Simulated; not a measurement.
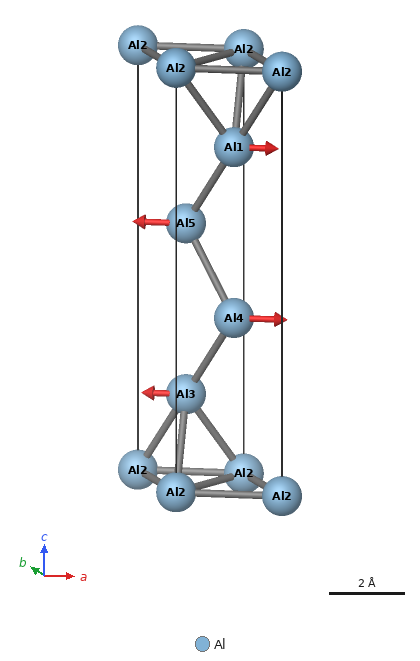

One vibrational mode of crystalline Al (a generated structure) at the zone centre. The red arrows give the relative displacements of the atoms. The picture is a ball-and-stick view of the cell of the calculation, seen slightly off an axis.

All numbers below come from DFT PBE, scalar-relativistic, plane waves, PAW.

The input:
```yaml
crystal:
  lattice:
    - [2.8663738117, 0.0, 0.0]
    - [-1.4331869059, 2.4823525377, 0.0]
    - [0.0, 0.0, 11.6512332772]
  atoms:
    - { symbol: Al, position: [0.6666666667, 0.3333333333, 0.8013751229] }
    - { symbol: Al, position: [0.0, 0.0, 0.0] }
    - { symbol: Al, position: [0.3333333333, 0.6666666667, 0.1986248771] }
    - { symbol: Al, position: [0.6666666667, 0.3333333333, 0.3989012411] }
    - { symbol: Al, position: [0.3333333333, 0.6666666667, 0.6010987589] }
basis:
  ecutwfc: 420
kpoints:
  mp_grid: { grid: [18, 18, 4] }
hamiltonian:
  xc: pbe
scf:
  occupations: { method: fermi_dirac, width: 0.15 }
output:
  eigenvalues: true
phonons:
  method: dfpt
  eigenvectors: true
```

Launched with:
```bash
dft run input.yaml --threads 1 --pin off --max-ram 2048MiB --backend cpu --events-out ev --progress --plain --runs-dir out
```

The frequencies depend somewhat on the k-mesh and the smearing.

What mode is this, and where does it lie in the spectrum?

Answer. This is the E_g mode (doubly degenerate; one member of the set is drawn) at 17.0 meV, optical level 4 of 8, counted from below, Raman-active by symmetry. All motion is along a; atoms of one kind move against one another, with no net shift of their sublattice.

The PBE phonon run behind this took 3.8 min of wall time on one thread of Arm Neoverse V1, with a peak memory of 1.4 GiB. The host was shared, and the program was a development build.
